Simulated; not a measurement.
System: zincblende LuBi, space group F-43m (No. 216), 2 atoms in the primitive cell, relaxed with r2SCAN; cubic a = 6.925 Å. Run without spin-orbit coupling: PBE, built-in PAW set, 6×6×6 k mesh, 420 eV cutoff, Fermi-Dirac smearing of 0.02 eV. Run with it: PBE, built-in PAW set, 6×6×6 k mesh, 420 eV cutoff, fixed occupations. Neither carries moments.

Without spin-orbit coupling the direct gap is 1.50 eV at X.

> What does spin-orbit coupling change near the gap?

Without it a twofold level lies 2.279 eV above a single one. The coupling mixes them into three pairs, the lower two 0.744 and 2.824 eV under the top one. The vertical gap goes from 1.50 to 1.16 eV at X. The smallest gap over all k points computed narrows from 1.50 eV (valence top at X, conduction bottom at X) to 1.16 eV.

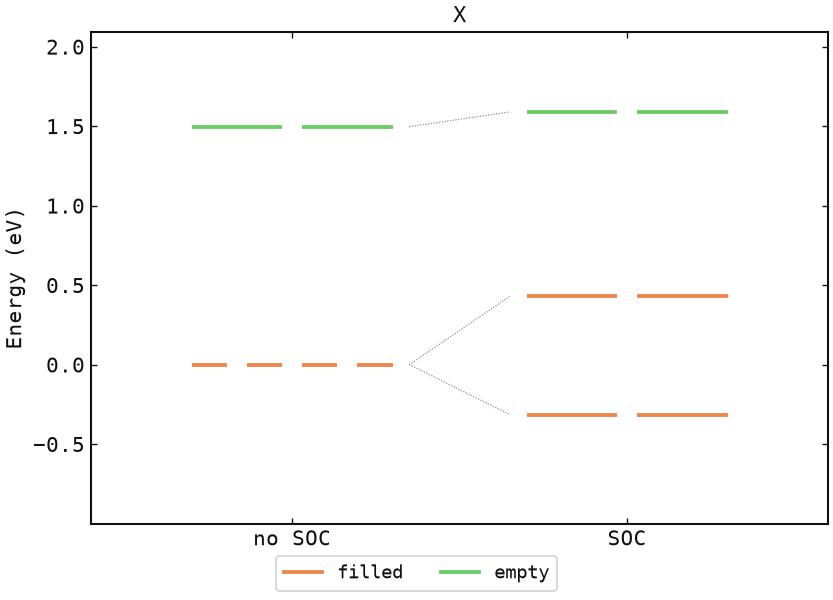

Levels at X, each bar one state with spin counted. Zero is the valence top without spin-orbit coupling, and the two sets are aligned on the mean of the six top valence states at X.

Semilocal functionals put the filled 4f levels of Lu too high. The cell was built by a generator and needn't be a form met in nature. LDA, GGA and most meta-GGA functionals understate gaps.

Of two timed runs behind this (inputs of 2 atoms), the shorter took 5.1 s of wall time and the longer 12 s, on 2 threads of Arm Neoverse V2 (where recorded). For example: PBE single point, 5.1 s. Some hosts were shared with other jobs. The program was a development build.
